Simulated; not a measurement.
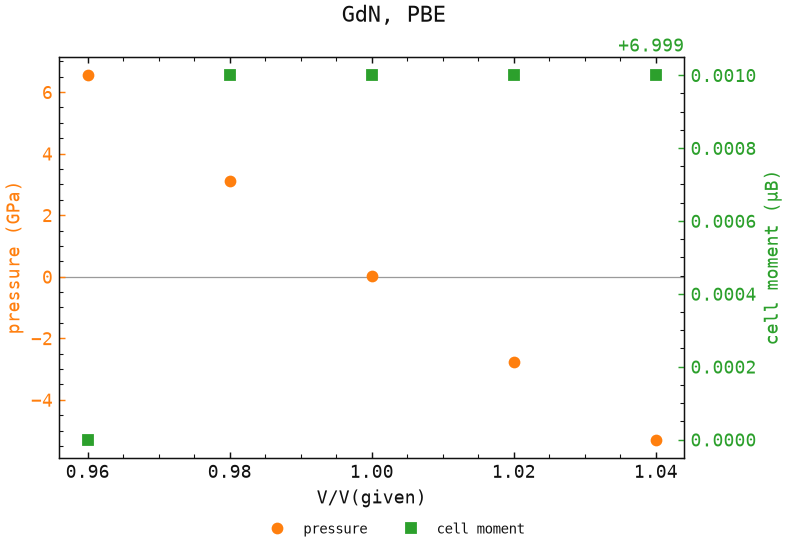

Method: periodic Kohn-Sham DFT of a crystal at fixed atoms, scaled to the stated factor times the given cell; pressure positive in compression. Level: PBE, collinear spin. The state reached is ferromagnetic.

method frozen-core PAW; relativity scalar; k mesh 15×15×15; occupations Fermi–Dirac; smearing width 0.05 eV; wave cutoff 420 eV; PAW set soft_2.

Cell as given: a = 3.524 Å, b = 3.524 Å, c = 3.524 Å, α = 60.00°, β = 60.00°, γ = 60.00°; 2 atoms.

**Figure.** Pressure and cell moment against V/V(given) for GdN, space group Fm-3m (No. 225) (cell built by us, not taken from a database).

V(given) is 15.47 Å³/atom.

The pressure falls from 6.6 GPa at V/V(given) 0.96 to −5.3 GPa at 1.04, and changes sign near 1.00. The cell moment stays at about 7.000 μB. The volume at zero pressure from a fit of the pressures is 15.5 Å³/atom. The bulk modulus from that fit is 147 GPa.

Note: no spin-orbit coupling on heavy atoms; open f shell, the state may not be the lowest.

Input of one of the runs behind the figure:
```
crystal:
  lattice:
    - [0.0, 2.4917936937, 2.4917936937]
    - [2.4917936937, 0.0, 2.4917936937]
    - [2.4917936937, 2.4917936937, 0.0]
  atoms:
    - { symbol: Gd, position: [0.0, 0.0, 0.0], spin: 7.0 }
    - { symbol: "N", position: [0.5, 0.5, 0.5] }
magnetization:
  spin_polarized: true
kpoints:
  mp_grid: { grid: [15, 15, 15] }
  band_path:
    path:
      - [0.0, 0.0, 0.0]
      - [0.5, 0.0, 0.5]
      - [0.625, 0.25, 0.625]
      - [0.375, 0.375, 0.75]
      - [0.0, 0.0, 0.0]
      - [0.5, 0.5, 0.5]
      - [0.5, 0.25, 0.75]
      - [0.5, 0.0, 0.5]
    npoints: 8
scf:
  occupations: { method: fermi_dirac, width: 0.05 }
hamiltonian:
  xc: pbe
  pseudopotentials: { kind: paw }
output:
  forces: true
  stress: true
  eigenvalues: true
  efg: { contact_densities: true }
  populations: true
  bader: true
  dos: { projected: true, de: 0.2, e_range: [-14, 8] }
```

Timing: 5 timed runs behind this (inputs of 2 atoms) took 14 to 24 s of wall time each (median 15 s), on one thread (processor not recorded). The program was a development build.
